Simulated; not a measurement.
As: geometry relaxation (part 1 of 2)

The run: geometry relaxation of As (P6₃/mmc, 2 atoms in the cell). Method and program: DFT, PBE, PAW with the program's default frozen-core files, scalar-relativistic, no spin polarisation.

Its volume is 0.78 times that of the source entry. It belongs to a series of runs on one base structure; here: shape and atoms relaxed at 0.78 of the volume. Figures and captions count atoms from 1; the log counts them from 0 in places.

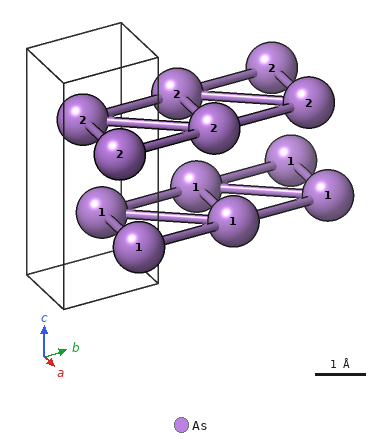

*The starting structure (ball-and-stick view of the cell of the calculation, repeated 2 × 3 × 1, seen slightly off an axis; atoms are numbered from 1 in the order of the input).*

Results in brief:

| quantity | value |
| --- | --- |
| outcome | converged |
| space group (tolerance 0.01 Å) | P6₃/mmc (194) |
| electrons treated | 30 |
| free energy | −9710.6040 eV |
| Fermi energy | 16.991 eV |
| pressure | 32.34 GPa |
| final volume | 30.26 Å³ |
| largest force (length of the vector) at the end | under 0.001 eV/Å |
| final cell | a = 2.815 Å, b = 2.815 Å, c = 4.411 Å, α = 90.00°, β = 90.00°, γ = 120.00° |
| hardware | 1 thread of Intel Xeon @ 2.50GHz (Skylake/Cascade Lake), 64 GiB of memory available, shared host |
| wall time | 31 s |
| peak memory | 0.43 GiB |

Notes:

The cell is under a pressure of 32 GPa at this level, so it is not at its volume of zero pressure.

The input:
```yaml
crystal:
  lattice:
    - [2.7231252112, 0.0, 0.0]
    - [-1.3615626056, 2.3582956106, 0.0]
    - [0.0, 0.0, 4.7120106197]
  atoms:
    - { symbol: As, position: [0.3333333333, 0.6666666667, 0.25] }
    - { symbol: As, position: [0.6666666667, 0.3333333333, 0.75] }
kpoints:
  mp_grid: { grid: [16, 16, 9] }
scf:
  occupations: { method: fermi_dirac, width: 0.1 }
hamiltonian:
  xc: pbe
  pseudopotentials: { kind: paw }
output:
  forces: true
  stress: true
relax:
  f_tol: 0.005
  max_steps: 30
  cell: { stress_tol: 0.13, fix: [volume] }
```

Run as:
```bash
dft run input.yaml --threads 1 --pin off --max-ram 2048MiB --backend cpu --events-out ev --progress --plain --runs-dir out
```

What the program printed:
```
Engine: dft, x86_64-unknown-linux-gnu
Pseudopotentials: kind: paw
Pseudopotential: As, paw, valence charge 15, recommended cutoff 420 eV (normal), As.paw
Functional definition: PBE
  parameter kappa = 0.804
  parameter beta = 0.06672455060314922
  exchange = pbe_x(kappa = kappa, mu = beta*pi^2/3)
  correlation = pbe_c(beta = beta)
Crystal: 2 atoms, lattice volume = 30.260 Å³
Basis set: ecut = 420 eV, 597 PW (Γ), exchange–correlation on 40×40×64 points (8 copies of the dense FFT grid, shifted against one another)
Bands: 19, of which v1, the nominal top of the filled ones, is band 15 counted from 1 (14 counted from 0)
Symmetry: 24 space group operations
Space group: P63/mmc (ITA 194), of the structure as read, at distance tolerance 3.1e-5 Å
k-points: 150 of 2304
Non-local potential: As, projectors of the file, l = 0: 2, l = 1: 2, l = 2: 3, l = 3: 1
PAW form: soft (Blöchl's): semilocal exchange-correlation on the pseudo side does not see the compensation charge
PAW one-centre angular grid: As, 590 points (default); XC on 64 Gauss nodes
Initial density: superposition of atomic densities (neutral atoms: chi_scale 0, normalization atom), corrected by the library's trained network
Initial wavefunctions: pseudopotential atomic-orbital guess
Functional: x = pbe(κ = 0.804, μ = 0.2195149727645171), c = pbe(β = 0.06672455060314922)
SCF iter   1: F=—  HF=-9710.569375 eV  |F-HF|=—  |Δ(HF+E_count)|=         —  Δρ=2.57e-3  dr2=6.63e-4  ethr=1.77e-3  ⟨swp⟩=5.1  Hψ=12547  notcnv=0
preconditioner: auto → Kerker (q_TF=auto, 2.724 Å⁻¹)  [metal: Δε(μ)=0.054 eV  Ē_g=31.083 eV  σ=0.100 eV  W_gap=0.13  n_scr=10 (ndim 8)  ℏωp=37.0 eV  f_vac=0.000  D(μ)=1.01/eV (n_scr^D=2)]
SCF iter   2: F=—  HF=-9710.569571 eV  |F-HF|=—  |Δ(HF+E_count)|=   1.96e-4  Δρ=1.55e-3  dr2=2.49e-4  ethr=2.21e-6  ⟨swp⟩=2.1  Hψ=5447  notcnv=0
SCF iter   3: F=—  HF=-9710.569855 eV  |F-HF|=—  |Δ(HF+E_count)|=   2.84e-4  Δρ=3.56e-4  dr2=2.10e-5  ethr=8.30e-7  ⟨swp⟩=2.9  Hψ=5080  notcnv=0
SCF iter   4: F=—  HF=-9710.569857 eV  |F-HF|=—  |Δ(HF+E_count)|=   1.93e-6  Δρ=9.31e-5  dr2=1.35e-6  ethr=6.99e-8  ⟨swp⟩=2.0  Hψ=5064  notcnv=0
SCF iter   5: F=—  HF=-9710.569857 eV  |F-HF|=—  |Δ(HF+E_count)|=   2.43e-7  Δρ=1.40e-5  dr2=2.82e-8  ethr=4.49e-9  ⟨swp⟩=2.0  Hψ=5064  notcnv=0
SCF iter   6: F=-9710.569857 eV  HF=-9710.569857 eV  |F-HF|=1.80e-10  |Δ(HF+E_count)|=   6.16e-8  Δρ=3.71e-6  dr2=3.12e-9  ethr=9.38e-11  ⟨swp⟩=4.0  Hψ=9882  notcnv=0
SCF 1 converged in 6 iterations: F = -9710.569857 eV  dr2 = 3.12e-9
  greatest PAW one-centre occupation: 0.999 electrons in one spin orbital (limit 2), on the As atom at site 1 (counted from 0), in its partial waves of l = 2
relax step   1: F+E_penalty+E_count = -9710.56985740 eV  Δ(F+E_penalty+E_count) = +0.000e0 eV  max|allowed force component| = 1.735e-18 eV/Å  Δτ_max = 0.0000 Å  P = +33.364 GPa  Ω = 30.260 Å³  fix = [volume]  reactions: volume +33.364 GPa  (6 SCF iters, dr2 threshold 1.00e-7 eV, accepted)
Basis set: ecut = 420 eV, 585 PW (Γ), exchange–correlation on 40×40×64 points (8 copies of the dense FFT grid, shifted against one another)
Initial density: handed on by an earlier stage of this run
Initial wavefunctions: those handed on with the density
iter 1 solved again at ethr=1.44e-7 eV; its pass at ethr=3.10e-3 eV (dr2=4.32e-5 eV) is discarded
SCF iter   1: F=—  HF=-9710.575768 eV  |F-HF|=—  |Δ(HF+E_count)|=         —  Δρ=4.55e-4  dr2=4.28e-5  ethr=1.44e-7  ⟨swp⟩=2.1  Hψ=17969  notcnv=0
preconditioner: auto → Kerker (q_TF=auto, 2.724 Å⁻¹)  [metal: Δε(μ)=0.007 eV  Ē_g=31.052 eV  σ=0.100 eV  W_gap=0.02  n_scr=10 (ndim 8)  ℏωp=37.0 eV  f_vac=0.000  D(μ)=1.07/eV (n_scr^D=2)]
SCF iter   2: F=—  HF=-9710.575780 eV  |F-HF|=—  |Δ(HF+E_count)|=   1.23e-5  Δρ=3.00e-4  dr2=1.98e-5  ethr=1.43e-7  ⟨swp⟩=1.0  Hψ=2850  notcnv=0
SCF iter   3: F=—  HF=-9710.575781 eV  |F-HF|=—  |Δ(HF+E_count)|=   1.02e-6  Δρ=2.39e-5  dr2=1.26e-7  ethr=6.67e-10  ⟨swp⟩=3.5  Hψ=11546  notcnv=0
SCF iter   4: F=-9710.575781 eV  HF=-9710.575781 eV  |F-HF|=3.68e-8  |Δ(HF+E_count)|=   4.51e-8  Δρ=1.39e-5  dr2=2.73e-8  ethr=4.20e-10  ⟨swp⟩=4.0  Hψ=10085  notcnv=0
SCF 2 converged in 4 iterations: F = -9710.575781 eV  dr2 = 2.73e-8
relax step   2: F+E_penalty+E_count = -9710.57578084 eV  Δ(F+E_penalty+E_count) = -5.923e-3 eV  max|allowed force component| = 2.544e-17 eV/Å  Δτ_max = 0.0000 Å  P = +33.105 GPa  Ω = 30.260 Å³  energy of the carried Pulay correction = -1.740e-6 eV  fix = [volume]  reactions: volume +33.105 GPa  (4 SCF iters, dr2 threshold 2.00e-7 eV, accepted)
Basis set: ecut = 420 eV, 591 PW (Γ), exchange–correlation on 40×40×64 points (8 copies of the dense FFT grid, shifted against one another)
iter 1 solved again at ethr=4.51e-7 eV; its pass at ethr=3.10e-3 eV (dr2=1.35e-4 eV) is discarded
SCF iter   1: F=—  HF=-9710.586438 eV  |F-HF|=—  |Δ(HF+E_count)|=         —  Δρ=8.91e-4  dr2=1.30e-4  ethr=4.51e-7  ⟨swp⟩=2.5  Hψ=18681  notcnv=0
preconditioner: auto → none  [metal: Δε(μ)=0.010 eV  Ē_g=31.018 eV  σ=0.100 eV  W_gap=0.02  n_scr=8 (ndim 8)  ℏωp=37.0 eV  f_vac=0.000  D(μ)=1.12/eV (n_scr^D=2)]
SCF iter   2: F=—  HF=-9710.586467 eV  |F-HF|=—  |Δ(HF+E_count)|=   2.87e-5  Δρ=4.47e-4  dr2=2.96e-5  ethr=4.35e-7  ⟨swp⟩=1.0  Hψ=2850  notcnv=0
SCF iter   3: F=—  HF=-9710.586477 eV  |F-HF|=—  |Δ(HF+E_count)|=   1.02e-5  Δρ=3.42e-5  dr2=1.38e-7  ethr=9.86e-8  ⟨swp⟩=1.9  Hψ=3371  notcnv=0
iter 4 did not close the SCF: its close was put off for the readings that it lacked (scf_convergence_deferred on its scf_iter line)
SCF iter   4: F=-9710.586477 eV  HF=-9710.586477 eV  |F-HF|=8.05e-9  |Δ(HF+E_count)|=   4.74e-8  Δρ=1.23e-5  dr2=2.30e-8  ethr=4.61e-10  ⟨swp⟩=2.0  Hψ=5148  notcnv=0
iter 5 did not close the SCF: its close was put off for the readings that it lacked (scf_convergence_deferred on its scf_iter line)
SCF iter   5: F=-9710.586477 eV  HF=-9710.586477 eV  |F-HF|=4.37e-11  |Δ(HF+E_count)|=  1.16e-10  Δρ=1.41e-6  dr2=1.85e-10  ethr=7.68e-11  ⟨swp⟩=2.0  Hψ=5092  notcnv=0
SCF iter   6: F=-9710.586477 eV  HF=-9710.586477 eV  |F-HF|=1.82e-12  |Δ(HF+E_count)|=  8.00e-11  Δρ=2.88e-7  dr2=6.10e-12  ethr=1.00e-12  ⟨swp⟩=1.0  Hψ=8539  notcnv=0
SCF 3 converged in 6 iterations: F = -9710.586477 eV  dr2 = 6.10e-12
relax step   3: F+E_penalty+E_count = -9710.58647677 eV  Δ(F+E_penalty+E_count) = -1.070e-2 eV  max|allowed force component| = 2.255e-17 eV/Å  Δτ_max = 0.0000 Å  P = +32.537 GPa  Ω = 30.260 Å³  energy of the carried Pulay correction = -4.662e-6 eV  fix = [volume]  reactions: volume +32.537 GPa  (6 SCF iters, dr2 threshold 2.00e-7 eV, accepted)
iter 1 solved again at ethr=4.77e-6 eV; its pass at ethr=3.10e-3 eV (dr2=1.43e-3 eV) is discarded
SCF iter   1: F=—  HF=-9710.599472 eV  |F-HF|=—  |Δ(HF+E_count)|=         —  Δρ=2.57e-3  dr2=1.65e-3  ethr=4.77e-6  ⟨swp⟩=2.3  Hψ=19881  notcnv=0
preconditioner: auto → none  [metal: Δε(μ)=0.011 eV  Ē_g=31.019 eV  σ=0.100 eV  W_gap=0.03  n_scr=8 (ndim 8)  ℏωp=37.0 eV  f_vac=0.000  D(μ)=0.96/eV (n_scr^D=2)]
SCF iter   2: F=—  HF=-9710.599298 eV  |F-HF|=—  |Δ(HF+E_count)|=   1.73e-4  Δρ=1.18e-3  dr2=2.96e-4  ethr=4.77e-6  ⟨swp⟩=1.0  Hψ=2850  notcnv=0
SCF iter   3: F=—  HF=-9710.599318 eV  |F-HF|=—  |Δ(HF+E_count)|=   1.97e-5  Δρ=1.45e-4  dr2=2.81e-6  ethr=9.86e-7  ⟨swp⟩=2.1  Hψ=3470  notcnv=0
SCF iter   4: F=—  HF=-9710.599321 eV  |F-HF|=—  |Δ(HF+E_count)|=   2.96e-6  Δρ=2.09e-5  dr2=1.10e-7  ethr=9.36e-9  ⟨swp⟩=2.0  Hψ=5118  notcnv=0
iter 5 did not close the SCF: its close was put off for the readings that it lacked (scf_convergence_deferred on its scf_iter line)
SCF iter   5: F=-9710.599320 eV  HF=-9710.599320 eV  |F-HF|=2.27e-8  |Δ(HF+E_count)|=   5.35e-7  Δρ=6.69e-6  dr2=7.82e-9  ethr=3.66e-10  ⟨swp⟩=3.2  Hψ=6773  notcnv=0
SCF iter   6: F=-9710.599320 eV  HF=-9710.599320 eV  |F-HF|=5.64e-11  |Δ(HF+E_count)|=   1.18e-8  Δρ=1.29e-6  dr2=1.48e-10  ethr=2.61e-11  ⟨swp⟩=3.0  Hψ=11832  notcnv=0
SCF 4 converged in 6 iterations: F = -9710.599320 eV  dr2 = 1.48e-10
relax step   4: F+E_penalty+E_count = -9710.59932043 eV  Δ(F+E_penalty+E_count) = -1.284e-2 eV  max|allowed force component| = 3.007e-17 eV/Å  Δτ_max = 0.0000 Å  P = +32.458 GPa  Ω = 30.260 Å³  energy of the carried Pulay correction = -1.128e-5 eV  fix = [volume]  reactions: volume +32.458 GPa  (6 SCF iters, dr2 threshold 2.00e-7 eV, accepted)
iter 1 solved again at ethr=1.41e-6 eV; its pass at ethr=3.10e-3 eV (dr2=4.23e-4 eV) is discarded
SCF iter   1: F=—  HF=-9710.602801 eV  |F-HF|=—  |Δ(HF+E_count)|=         —  Δρ=1.25e-3  dr2=4.17e-4  ethr=1.41e-6  ⟨swp⟩=2.8  Hψ=19431  notcnv=0
preconditioner: auto → none  [metal: Δε(μ)=0.031 eV  Ē_g=31.032 eV  σ=0.100 eV  W_gap=0.08  n_scr=8 (ndim 8)  ℏωp=37.0 eV  f_vac=0.000  D(μ)=0.90/eV (n_scr^D=2)]
SCF iter   2: F=—  HF=-9710.602738 eV  |F-HF|=—  |Δ(HF+E_count)|=   6.36e-5  Δρ=5.58e-4  dr2=7.01e-5  ethr=1.39e-6  ⟨swp⟩=1.0  Hψ=2850  notcnv=0
SCF iter   3: F=—  HF=-9710.602748 eV  |F-HF|=—  |Δ(HF+E_count)|=   1.00e-5  Δρ=8.21e-5  dr2=1.01e-6  ethr=2.34e-7  ⟨swp⟩=2.0  Hψ=3569  notcnv=0
iter 4 did not close the SCF: its close was put off for the readings that it lacked (scf_convergence_deferred on its scf_iter line)
SCF iter   4: F=-9710.602748 eV  HF=-9710.602748 eV  |F-HF|=9.05e-8  |Δ(HF+E_count)|=   3.56e-7  Δρ=1.64e-5  dr2=8.91e-8  ethr=3.36e-9  ⟨swp⟩=2.3  Hψ=5150  notcnv=0
iter 5 did not close the SCF: its close was put off for the readings that it lacked (scf_convergence_deferred on its scf_iter line)
SCF iter   5: F=-9710.602748 eV  HF=-9710.602748 eV  |F-HF|=6.45e-9  |Δ(HF+E_count)|=   5.22e-8  Δρ=5.93e-6  dr2=1.19e-8  ethr=2.97e-10  ⟨swp⟩=2.0  Hψ=4830  notcnv=0
SCF iter   6: F=-9710.602748 eV  HF=-9710.602748 eV  |F-HF|=1.82e-12  |Δ(HF+E_count)|=   4.50e-9  Δρ=3.86e-7  dr2=2.32e-11  ethr=3.96e-11  ⟨swp⟩=2.1  Hψ=8966  notcnv=0
SCF 5 converged in 6 iterations: F = -9710.602748 eV  dr2 = 2.32e-11
relax step   5: F+E_penalty+E_count = -9710.60274810 eV  Δ(F+E_penalty+E_count) = -3.428e-3 eV  max|allowed force component| = 1.156e-17 eV/Å  Δτ_max = 0.0000 Å  P = +32.326 GPa  Ω = 30.260 Å³  energy of the carried Pulay correction = -8.275e-6 eV  fix = [volume]  reactions: volume +32.326 GPa  (6 SCF iters, dr2 threshold 2.00e-7 eV, accepted)
iter 1 solved again at ethr=2.16e-7 eV; its pass at ethr=3.10e-3 eV (dr2=6.49e-5 eV) is discarded
SCF iter   1: F=—  HF=-9710.603854 eV  |F-HF|=—  |Δ(HF+E_count)|=         —  Δρ=5.31e-4  dr2=7.38e-5  ethr=2.16e-7  ⟨swp⟩=3.0  Hψ=19444  notcnv=0
preconditioner: auto → none  [metal: Δε(μ)=0.043 eV  Ē_g=31.018 eV  σ=0.100 eV  W_gap=0.11  n_scr=8 (ndim 8)  ℏωp=37.0 eV  f_vac=0.000  D(μ)=0.85/eV (n_scr^D=2)]
SCF iter   2: F=—  HF=-9710.603848 eV  |F-HF|=—  |Δ(HF+E_count)|=   5.85e-6  Δρ=2.37e-4  dr2=1.25e-5  ethr=2.16e-7  ⟨swp⟩=1.0  Hψ=2850  notcnv=0
iter 3 did not close the SCF: its close was put off for the readings that it lacked (scf_convergence_deferred on its scf_iter line)
SCF iter   3: F=-9710.603849 eV  HF=-9710.603849 eV  |F-HF|=4.30e-8  |Δ(HF+E_count)|=   3.74e-7  Δρ=3.13e-5  dr2=1.29e-7  ethr=4.15e-8  ⟨swp⟩=2.0  Hψ=3519  notcnv=0
iter 4 did not close the SCF: its close was put off for the readings that it lacked (scf_convergence_deferred on its scf_iter line)
SCF iter   4: F=-9710.603849 eV  HF=-9710.603849 eV  |F-HF|=8.37e-10  |Δ(HF+E_count)|=   6.05e-8  Δρ=2.17e-6  dr2=1.62e-9  ethr=4.30e-10  ⟨swp⟩=2.1  Hψ=3941  notcnv=0
iter 5 did not close the SCF: its close was put off for the readings that it lacked (scf_convergence_deferred on its scf_iter line)
SCF iter   5: F=-9710.603849 eV  HF=-9710.603849 eV  |F-HF|=3.64e-12  |Δ(HF+E_count)|=  7.13e-10  Δρ=1.36e-7  dr2=1.93e-12  ethr=5.40e-12  ⟨swp⟩=2.0  Hψ=4806  notcnv=0
SCF iter   6: F=-9710.603849 eV  HF=-9710.603849 eV  |F-HF|=7.28e-12  |Δ(HF+E_count)|=  3.64e-12  Δρ=3.46e-8  dr2=1.96e-13  ethr=1.00e-12  ⟨swp⟩=1.4  Hψ=6840  notcnv=0
SCF 6 converged in 6 iterations: F = -9710.603849 eV  dr2 = 1.96e-13
relax step   6: F+E_penalty+E_count = -9710.60384869 eV  Δ(F+E_penalty+E_count) = -1.101e-3 eV  max|allowed force component| = 4.163e-17 eV/Å  Δτ_max = 0.0000 Å  P = +32.349 GPa  Ω = 30.260 Å³  energy of the carried Pulay correction = -9.616e-6 eV  fix = [volume]  reactions: volume +32.349 GPa  (6 SCF iters, dr2 threshold 2.00e-7 eV, accepted)
iter 1 solved again at ethr=2.00e-8 eV; its pass at ethr=3.10e-3 eV (dr2=6.00e-6 eV) is discarded
```
